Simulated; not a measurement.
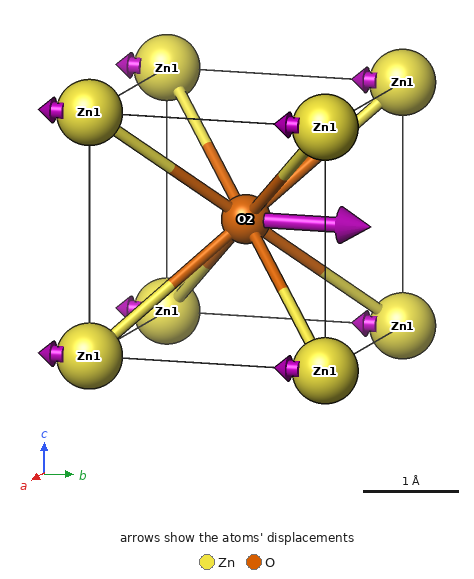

The lowest optical mode of crystalline ZnO (a generated structure) at a fixed volume, space group Pm-3m (No. 221), at the zone centre. The purple arrows are the displacements of the atoms (eigenvector over the root of the mass), of arbitrary overall length and sign. The picture is a ball-and-stick view of the cell of the calculation, seen slightly off an axis.

These are results of an electronic-structure code, DFT PBEsol, scalar-relativistic, plane waves, PAW, not measurements.

The input:
```yaml
crystal:
  lattice:
    - [2.6115, 0.0, 0.0]
    - [0.0, 2.6115, 0.0]
    - [0.0, 0.0, 2.6115]
  atoms:
    - { symbol: Zn, position: [0.0, 0.0, 0.0] }
    - { symbol: O, position: [0.5, 0.5, 0.5] }
basis:
  ecutwfc: 420
kpoints:
  mp_grid: { grid: [16, 16, 16] }
hamiltonian:
  xc: pbesol
scf:
  occupations: { method: fermi_dirac, width: 0.15 }
output:
  eigenvalues: true
phonons:
  method: dfpt
  eigenvectors: true
```

Launched with:
```bash
dft run input.yaml --threads 1 --pin off --max-ram 1228MiB --backend cpu --events-out ev --progress --plain --runs-dir out
```

The frequencies depend somewhat on the k-mesh and the smearing.

### Is this crystal at a minimum with respect to the drawn distortion?

Yes: this softest mode has a real frequency, and so have all others here. That speaks for this wave vector alone: the rest of the zone isn't judged here. This is the T₁u mode (triply degenerate; one member of the set is drawn) at 49 cm⁻¹, the only optical level, infrared-active by symmetry. The O sublattice moves against the Zn sublattice, along b; the kinetic energy is shared as O 80 %, Zn 20 %. In this calculation the crystal has no gap, so free carriers would screen its infrared response.

Timing: the PBEsol phonon run behind this took 15 s (wall time) on one thread of Intel Xeon 6975P-C (Granite Rapids). The host was shared, so the time is rough. The program was a development build.
